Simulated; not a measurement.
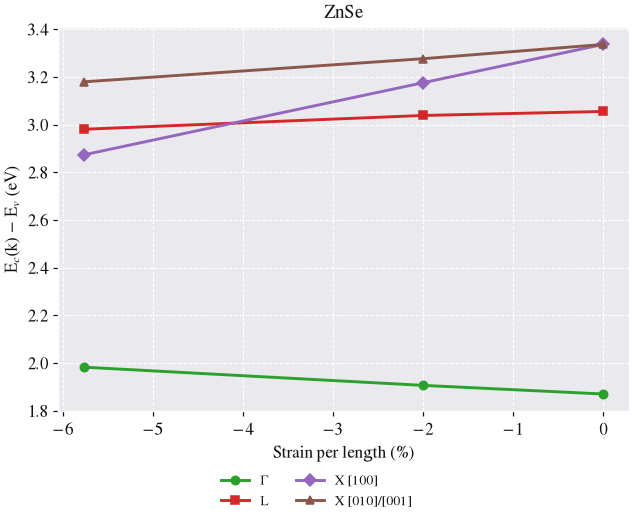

Lowest conduction level at each named k point, counted from the valence-band top at Γ.

System: zincblende ZnSe, space group F-43m, 2 atoms in the primitive cell, relaxed with r2SCAN; unstrained, cubic a = 5.665 Å. The cell is strained along x with the other two lengths held; symmetry fixes the atoms. Points keep the names of the unstrained cell; those that the strain makes unlike carry their directions on the cubic axes x, y, z. Computed with an electronic-structure code: r2SCAN, built-in PAW set, no spin polarisation, no spin-orbit coupling, 8×8×8 k mesh, 500 eV cutoff, fixed occupations.

How does the strain split the X points of the conduction band?

Unstrained, the X points are equivalent. At −5.76 % the lowest conduction level is 2.87 eV at X [100] and 3.18 eV at X [010]/[001] above the valence top, a splitting of 0.31 eV, or 53 meV for each 1 % of strain on average.

Which of these conduction levels is lowest, and does that change?

The lowest is the one at Γ, over the whole range, so among these points the gap stays direct.

The values:
| strain | Γ (eV) | L (eV) | X [100] (eV) | X [010]/[001] (eV) |
| --- | --- | --- | --- | --- |
| −5.76 % | 1.98 | 2.98 | 2.87 | 3.18 |
| −2 % | 1.91 | 3.04 | 3.17 | 3.28 |
| 0 % | 1.87 | 3.05 | 3.34 | 3.34 |

The strain splits the threefold valence top at Γ, and levels count from its highest part. Spin-orbit coupling is left out, which matters for Se. The PAW data sets were made with another functional. LDA, GGA and most meta-GGA functionals understate gaps.

Time and hardware: 3 timed runs behind this (r2SCAN single point; inputs of 2 atoms) needed 2.5 to 11 s of wall time each, on 2 to 4 threads of AMD EPYC 7R13 (Zen 3) or Intel Xeon at 2.5 GHz (Skylake/Cascade Lake), where recorded. Launch command of the longest: `dft run input.yaml --threads 4 --pin off --max-ram 4608MiB --backend cpu --events-out ev --progress --plain --runs-dir out`. Some hosts were shared with other jobs. The program was a development build.
